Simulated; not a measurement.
# AlCu: what the fields show

```yaml
crystal:
  lattice:
    - [6.06384, 0.00000, 0.00000]
    - [0.00000, 6.06384, 0.00000]
    - [0.00000, 0.00000, 6.06384]
  atoms:
    - { symbol: Al, position: [0.75000, 0.25000, 0.25000] }
    - { symbol: Al, position: [0.25000, 0.75000, 0.25000] }
    - { symbol: Al, position: [0.25000, 0.25000, 0.75000] }
    - { symbol: Al, position: [0.75000, 0.75000, 0.75000] }
    - { symbol: Al, position: [0.50000, 0.00000, 0.00000] }
    - { symbol: Al, position: [0.00000, 0.50000, 0.00000] }
    - { symbol: Al, position: [0.00000, 0.00000, 0.50000] }
    - { symbol: Al, position: [0.50000, 0.50000, 0.50000] }
    - { symbol: Cu, position: [0.00000, 0.00000, 0.00000] }
    - { symbol: Cu, position: [0.50000, 0.50000, 0.00000] }
    - { symbol: Cu, position: [0.50000, 0.00000, 0.50000] }
    - { symbol: Cu, position: [0.00000, 0.50000, 0.50000] }
    - { symbol: Cu, position: [0.25000, 0.25000, 0.25000] }
    - { symbol: Cu, position: [0.75000, 0.75000, 0.25000] }
    - { symbol: Cu, position: [0.75000, 0.25000, 0.75000] }
    - { symbol: Cu, position: [0.25000, 0.75000, 0.75000] }
```

Space group Fd-3m; a structure generated by program, which may or may not match a known phase; computed without spin polarisation.

Computed with DFT PBE, scalar-relativistic, plane waves, PAW.

In a PAW calculation such maps are meaningful between the atoms, not at the nuclei.

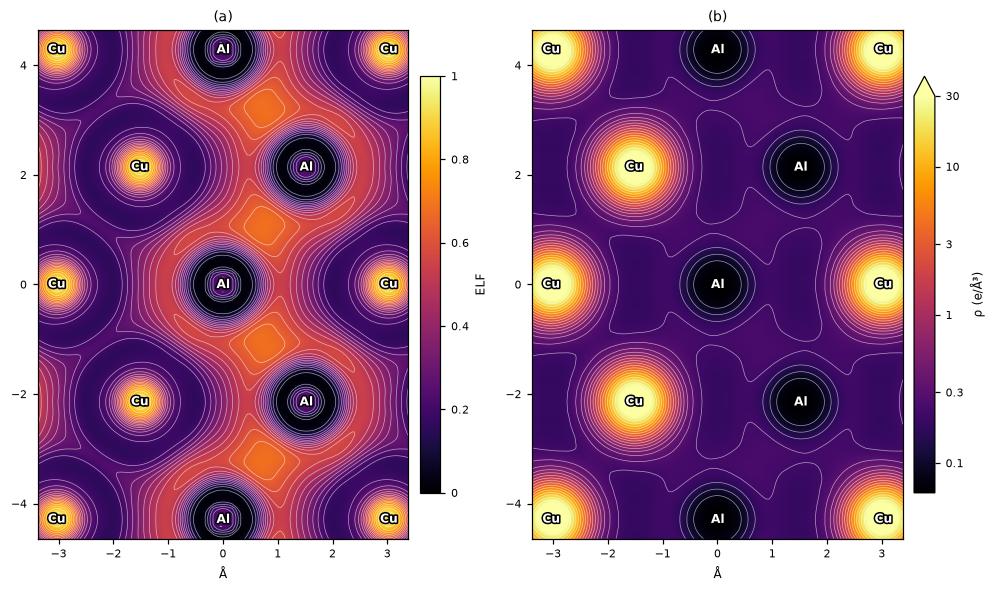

Figure 1. (a) electron localisation function; (b) valence charge density (pseudo) on the (101) plane of the conventional cell.

Describe what can be read from this map.

The section cuts through Al and Cu sites.
Al–Al (2.63 Å): ρ is about 0.24 e/Å³ halfway; the ELF peaks at about 0.70 between the atoms.
Al–Cu (2.63 Å): the density is about 0.24 e/Å³ at the midpoint; the ELF is about 0.40 at the midpoint.
Cu–Cu (2.63 Å): the density is about 0.24 e/Å³ at the midpoint; the ELF is about 0.25 at the midpoint: no shared electron pair shows on this line.
Between the atoms the lowest density in this plane is 0.18 e/Å³.
The features right at Cu lie inside the PAW spheres, where the map follows smoothed inner orbitals and isn't to be read closely.

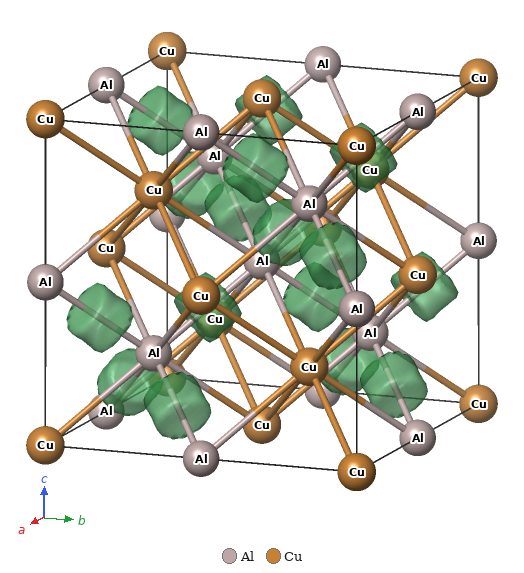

Figure 2. Isosurface of the ELF at 0.6 (green), seen slightly off an axis. Core shells and regions of very low density are left out. Sticks mark near contacts.

Identify the bonds, lone pairs and shells in this picture.

The surface consists of 16 regions between bonded Al–Al atoms, counted in one cell of 16 atoms. Any copies at cell faces, edges or corners count once.

Does the calculation make it a metal, or give it a gap?

It has no gap at the Fermi level in this calculation.

Run time: the PBE cell relaxation behind this (4 atoms in its input) needed 17 s on one thread of Intel Xeon Platinum 8488C (Sapphire Rapids), with a peak memory of 0.49 GiB. Launch command: `dft run input.yaml --threads 1 --pin off --max-ram 2560MiB --backend cpu --events-out ev --progress --plain --runs-dir out`. The host was shared, so the time is rough. The program was a development build.
